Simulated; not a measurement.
# Pd: 5 runs along one coordinate

System: Pd (Pm-3m, 2 atoms in the cell).
Method: DFT, PBEsol, plane waves (420 eV) with PAW, scalar-relativistic, spin-polarised.

The 5 runs differ only in the geometry, by an even scaling of the cell at fixed fractional positions.

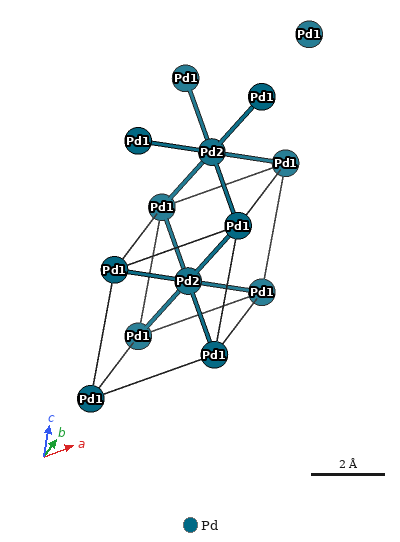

Figure 1. The structure of run 3 (ball-and-stick view of the cell of the calculation, repeated 1 × 1 × 2, seen at an oblique angle; atoms are numbered from 1 in the order of the input).

## Input of run 3
```yaml
crystal:
  lattice:
    - [0.0, 2.5643398822, 2.5643398822]
    - [2.5643398822, 0.0, 2.5643398822]
    - [2.5643398822, 2.5643398822, 0.0]
  atoms:
    - { symbol: Pd, position: [0.0, 0.0, 0.0], spin: 0.5 }
    - { symbol: Pd, position: [0.5, 0.5, 0.5], spin: -0.5 }
hamiltonian:
  xc: pbesol
  pseudopotentials:
    kind: paw
    paw:
      Pd: "pseudopotentials/Pd.paw"
basis:
  ecutwfc: 420
  fft_grid_basis: typed
kpoints:
  mp_grid: { grid: [12, 12, 12], shift: [0, 0, 0] }
magnetization:
  spin_polarized: true
scf:
  occupations: { method: fermi_dirac, width: 0.05 }
  lower_state_search: "off"
output:
  stress: true
```

Run 2 differs from it as follows:
```diff
-    - [0.0, 2.5643398822, 2.5643398822]
-    - [2.5643398822, 0.0, 2.5643398822]
-    - [2.5643398822, 2.5643398822, 0.0]
+    - [0.0, 2.5296823921, 2.5296823921]
+    - [2.5296823921, 0.0, 2.5296823921]
+    - [2.5296823921, 2.5296823921, 0.0]
```

## Results, with one run withheld

| run | volume per atom (Å³) | free energy per atom, from the lowest run given (meV) | pressure (GPa) |
| --- | --- | --- | --- |
| 1 | 14.839 | 149.91 | 26.87 |
| 2 | 16.188 | ? | ? |
| 3 | 16.863 | 0.00 | 0.21 |
| 4 | 17.537 | 10.63 | −5.04 |
| 5 | 18.212 | 40.81 | −9.12 |

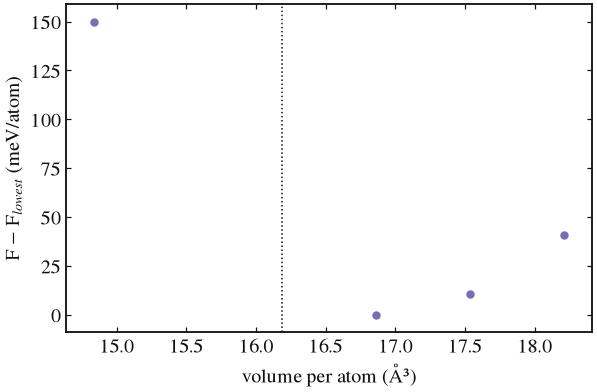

Figure 2. Free energy per atom of the runs given; the dotted line marks run 2.

What should run 2 give?

A quadratic polynomial in V^(−2/3) (the Birch–Murnaghan form), fitted to the 4 runs given, misses them by at most 0.52 meV per atom. With x = V^(−2/3) − 0.15257 Å⁻², it reads F = 0.79691 + 1326.7 x + 7.7614e+05 x² (meV per atom). At run 2 it gives 16.32 meV per atom, and the run itself gives 14.52. The slope of the fit gives a pressure −dF/dV of 7.29 GPa there, and the run prints 6.97 GPa. The two needn't agree exactly: the fit is approximate, and the printed stress carries an error of its own. The fit has its minimum at 16.922 Å³ per atom, where V d²F/dV² gives 150 GPa: the bulk modulus at this level, since symmetry fixes the shape and the positions.

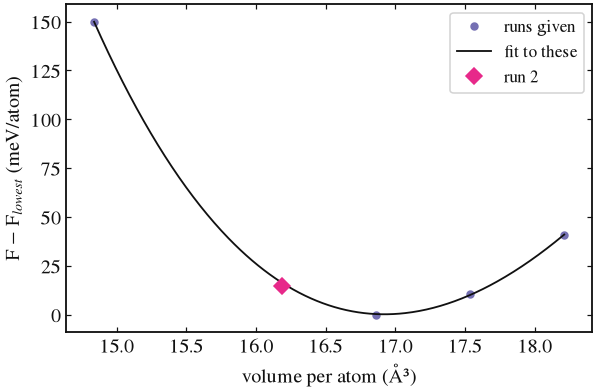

Figure 3. The fit and the withheld run.

## Output, shortened to warnings, some set-up lines, iterations and results (run 2)
```
Warning: [file] the record states the generating functional pbe (its physics header spells it `PBE`), which answers neither for hamiltonian.xc's functional nor for the pbesol family's — results may be inconsistent (PPs are generated against a specific XC)
WARN: the starting moments were not kept: the SCF closed with an absolute magnetisation of 9.9e-7 μB, where they sum to 1 μB in size (2 sites). That is at most 0.1 of that sum. Measured as dr2_m measures the in/out step, that magnetisation stands 3.2e-13 eV from none, at or under the dr2_threshold of 1.0e-7 eV: it is no larger than a step whose dr2_m would equal this threshold. The system may …
Basis set: ecut = 420 eV, 609 PW (Γ)
Symmetry: 48 space group operations
k-points: 72 of 1728
Initial density: superposition of atomic densities (chi_scale 0.1, normalization cell)
[...]
SCF iter   1: F=—  HF=-13814.164735 eV  |F-HF|=—  |Δ(HF+E_count)|=         —  Δρ=8.19e-2 (↑8.19e-2 ↓8.19e-2)  dr2=8.05e0  dr2_m=2.17e-1  M=0.000 μB ∫|m|=0.221 μB  β_m=0.30  …
SCF iter   2: F=—  HF=-13812.747064 eV  |F-HF|=—  |Δ(HF+E_count)|=    1.42e0  Δρ=4.88e-2 (↑4.88e-2 ↓4.88e-2)  dr2=2.62e0  dr2_m=1.30e-1  M=0.000 μB ∫|m|=0.159 μB  β_m=0.30  …
SCF iter   3: F=—  HF=-13812.085510 eV  |F-HF|=—  |Δ(HF+E_count)|=   6.62e-1  Δρ=2.24e-2 (↑2.24e-2 ↓2.24e-2)  dr2=1.45e-1  dr2_m=7.85e-2  M=0.000 μB ∫|m|=0.109 μB  β_m=0.30  …
SCF iter   4: F=—  HF=-13812.067772 eV  |F-HF|=—  |Δ(HF+E_count)|=   1.77e-2  Δρ=1.28e-2 (↑1.28e-2 ↓1.28e-2)  dr2=6.54e-3  dr2_m=4.55e-2  M=0.000 μB ∫|m|=0.081 μB  β_m=0.30  …
SCF iter   5: F=—  HF=-13812.073256 eV  |F-HF|=—  |Δ(HF+E_count)|=   5.48e-3  Δρ=9.77e-3 (↑9.77e-3 ↓9.77e-3)  dr2=3.85e-3  dr2_m=2.61e-2  M=0.000 μB ∫|m|=0.062 μB  β_m=0.30  …
SCF iter   6: F=—  HF=-13812.076675 eV  |F-HF|=—  |Δ(HF+E_count)|=   3.42e-3  Δρ=7.12e-3 (↑7.12e-3 ↓7.12e-3)  dr2=7.85e-5  dr2_m=1.50e-2  M=0.000 μB ∫|m|=0.047 μB  β_m=0.30  …
SCF iter   7: F=—  HF=-13812.078502 eV  |F-HF|=—  |Δ(HF+E_count)|=   1.83e-3  Δρ=5.40e-3 (↑5.40e-3 ↓5.40e-3)  dr2=4.26e-5  dr2_m=8.62e-3  M=0.000 μB ∫|m|=0.035 μB  β_m=0.30  …
SCF iter   8: F=—  HF=-13812.079552 eV  |F-HF|=—  |Δ(HF+E_count)|=   1.05e-3  Δρ=4.09e-3 (↑4.09e-3 ↓4.09e-3)  dr2=3.07e-5  dr2_m=4.95e-3  M=0.000 μB ∫|m|=0.027 μB  β_m=0.65  …
SCF iter   9: F=—  HF=-13812.080993 eV  |F-HF|=—  |Δ(HF+E_count)|=   1.44e-3  Δρ=7.89e-5 (↑7.89e-5 ↓7.89e-5)  dr2=3.57e-6  dr2_m=7.92e-7  M=0.000 μB ∫|m|=0.000 μB  β_m=0.69  …
SCF iter  10: F=—  HF=-13812.080994 eV  |F-HF|=—  |Δ(HF+E_count)|=   7.68e-7  Δρ=2.51e-5 (↑2.51e-5 ↓2.51e-5)  dr2=1.90e-7  dr2_m=1.13e-7  M=0.000 μB ∫|m|=0.000 μB  β_m=0.81  …
SCF iter  11: F=-13812.080994 eV  HF=-13812.080994 eV  |F-HF|=1.93e-9  |Δ(HF+E_count)|=   1.56e-7  Δρ=8.35e-6 (↑8.35e-6 ↓8.35e-6)  dr2=5.58e-8  dr2_m=2.84e-9  M=0.000 μB …
SCF iter  12: F=-13812.080994 eV  HF=-13812.080994 eV  |F-HF|=3.24e-10  |Δ(HF+E_count)|=   1.14e-8  Δρ=2.56e-6 (↑2.56e-6 ↓2.56e-6)  dr2=8.48e-9  dr2_m=1.15e-11  M=0.000 μB …
SCF 1 converged in 12 iterations: F = -13812.080994 eV  dr2 = 8.48e-9
SCF converged after 12 iterations
Magnetization: 0.0000 μB (18.0000 up, 18.0000 down)
Absolute magnetization: 0.0000 μB (∫|ρ↑−ρ↓|, with the PAW one-centre terms)
Spin contamination: 0.0000 ħ² per cell (⟨S²⟩ above its minimum at these occupations)
Per-site moments (μB) at R_I (Å): [(-2.913171656195316e-7, 1.04349398674125), (2.913171656195316e-7, 1.04349398674125)]
Free energy (F): -13812.080994 eV
Harris-Foulkes:  -13812.080994 eV  (|F-HF|=3.24e-10)
Internal energy: -13812.056243 eV  (E = F + TS)
E sigma→0 (E₀):  -13812.068618 eV
Entropy (-TS):   -0.024751 eV (-12.375 meV/atom)
Fermi energy:    17.531050 eV
--- Per-component energies (eV) ---
  E_band       = -355.632518
  E_kinetic    = 1030.836492
  E_local      = -3945.672806  (includes V_loc(G=0)·N_el)
  E_nonlocal   = 439.528111
  E_hartree    = 1601.796969
  E_xc         = -335.249129
  E_vxc        = -422.179674  (∫ρ·V_xc dr)
  E_paw        = -7371.082693  (= ΣΔE_a)
  E_vpaw       = -661.743870  (= ΣTr[D̂ρ^β])
  E_aug_tail   = 0.000420  (compensation charges beyond the density's cutoff)
  E_ewald      = -5232.818656
  E_core_change = 0.605048  (= ΣΔE_core)
  E_smearing   = -0.024751  (= −TS)
  E_closure    = 0.000000  (closes the sum)
  Σ components = -13812.080994   (vs F -13812.080994, Δ=0.00e0)
--- Stress (GPa, compression-positive) ---
        6.965902       0.000000       0.000000
       -0.000000       6.965902       0.000000
        0.000000       0.000000       6.965902
  P = ⅓ Tr σ = 6.9659 GPa (69.659 kbar)
```

The program warns: the PAW datasets were made with another functional; starting moments were lost or changed.

Time and hardware: 5 timed runs behind this (PBEsol equation of state; inputs of 2 atoms) took 1.5 to 3.3 s of wall time each (median 2.9 s), on 2 threads of Arm Neoverse V2. The hosts were shared, so the times are rough. The program was a development build.
